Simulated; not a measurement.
**Rb2SeBr6: density, localisation and related maps**

```yaml
crystal:
  lattice:
    - [10.63801, 0.00000, 0.00000]
    - [0.00000, 10.63801, 0.00000]
    - [0.00000, 0.00000, 10.63801]
  atoms:
    - { symbol: Rb, position: [0.25000, 0.25000, 0.25000] }
    - { symbol: Rb, position: [0.75000, 0.75000, 0.25000] }
    - { symbol: Rb, position: [0.75000, 0.25000, 0.75000] }
    - { symbol: Rb, position: [0.25000, 0.75000, 0.75000] }
    - { symbol: Rb, position: [0.75000, 0.25000, 0.25000] }
    - { symbol: Rb, position: [0.25000, 0.75000, 0.25000] }
    - { symbol: Rb, position: [0.25000, 0.25000, 0.75000] }
    - { symbol: Rb, position: [0.75000, 0.75000, 0.75000] }
    - { symbol: Se, position: [0.00000, 0.00000, 0.00000] }
    - { symbol: Se, position: [0.50000, 0.50000, 0.00000] }
    - { symbol: Se, position: [0.50000, 0.00000, 0.50000] }
    - { symbol: Se, position: [0.00000, 0.50000, 0.50000] }
    - { symbol: Br, position: [0.24500, 0.00000, 0.00000] }
    - { symbol: Br, position: [0.74500, 0.50000, 0.00000] }
    - { symbol: Br, position: [0.74500, 0.00000, 0.50000] }
    - { symbol: Br, position: [0.24500, 0.50000, 0.50000] }
    - { symbol: Br, position: [0.00000, 0.24500, 0.00000] }
    - { symbol: Br, position: [0.50000, 0.74500, 0.00000] }
    - { symbol: Br, position: [0.50000, 0.24500, 0.50000] }
    - { symbol: Br, position: [0.00000, 0.74500, 0.50000] }
    - { symbol: Br, position: [0.75500, 0.00000, 0.00000] }
    - { symbol: Br, position: [0.25500, 0.50000, 0.00000] }
    - { symbol: Br, position: [0.25500, 0.00000, 0.50000] }
    - { symbol: Br, position: [0.75500, 0.50000, 0.50000] }
    - { symbol: Br, position: [0.50000, 0.25500, 0.00000] }
    - { symbol: Br, position: [0.00000, 0.75500, 0.00000] }
    - { symbol: Br, position: [0.00000, 0.25500, 0.50000] }
    - { symbol: Br, position: [0.50000, 0.75500, 0.50000] }
    - { symbol: Br, position: [0.00000, 0.00000, 0.24500] }
    - { symbol: Br, position: [0.50000, 0.50000, 0.24500] }
    - { symbol: Br, position: [0.50000, 0.00000, 0.74500] }
    - { symbol: Br, position: [0.00000, 0.50000, 0.74500] }
    - { symbol: Br, position: [0.50000, 0.00000, 0.25500] }
    - { symbol: Br, position: [0.00000, 0.50000, 0.25500] }
    - { symbol: Br, position: [0.00000, 0.00000, 0.75500] }
    - { symbol: Br, position: [0.50000, 0.50000, 0.75500] }
```

Space group Fm-3m; built by placing these elements on a known structure type.

The calculation used an electronic-structure code, DFT, PAW plane waves, r2SCAN.

In a PAW calculation such maps are meaningful between the atoms, not at the nuclei.

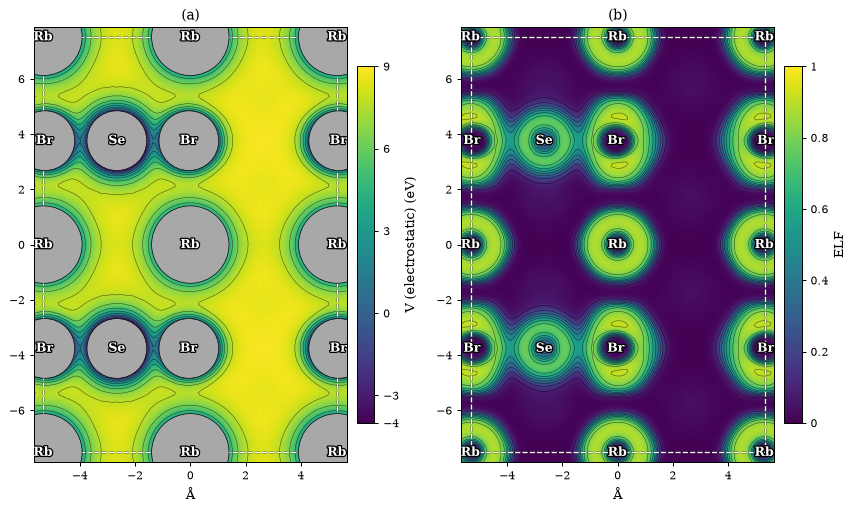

Figure 1. (a) electrostatic potential energy of an electron; (b) electron localisation function on the (101) plane of the conventional cell. Grey discs cover the atomic cores in the potential map.

What does the map show?

The plane passes through Rb, Se and Br nuclei.
Se–Br (2.61 Å): the ELF is about 0.55 at the midpoint.
Rb–Br (3.76 Å): the ELF is about 0.05 at the midpoint (a largely ionic contact).
The features right at Rb lie inside the PAW spheres, where the map follows smoothed inner orbitals and isn't to be read closely.
Outside the cores the potential energy rises away from the atoms and is highest about 2.7 Å from the nearest atoms; its zero is arbitrary.

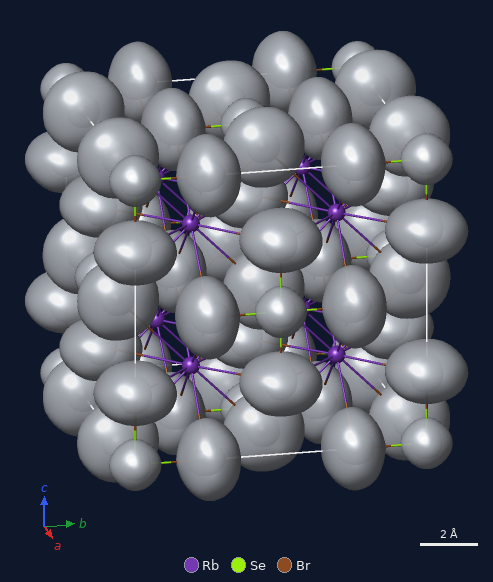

Figure 2. Isosurface of the electron localisation function at 0.7 (grey), seen at an oblique angle. Core shells are left out. Sticks mark near contacts.

Describe the localisation domains.

The ELF exceeds this value in 24 regions wrapped around Br (the valence shell of each) and four regions wrapped around Se (the valence shell of each), counted in one cell of 36 atoms. Regions shared between cells count once.

Which way does charge flow, and how much by Bader's partition?

Electrons move from Rb and Se towards Br. Bader charges: Rb +0.88, Se +0.86 and Br −0.44 e.

Timing: the run behind this (9 atoms in its input) took 2.1 min of wall time on one thread (processor not recorded). The program was a development build.
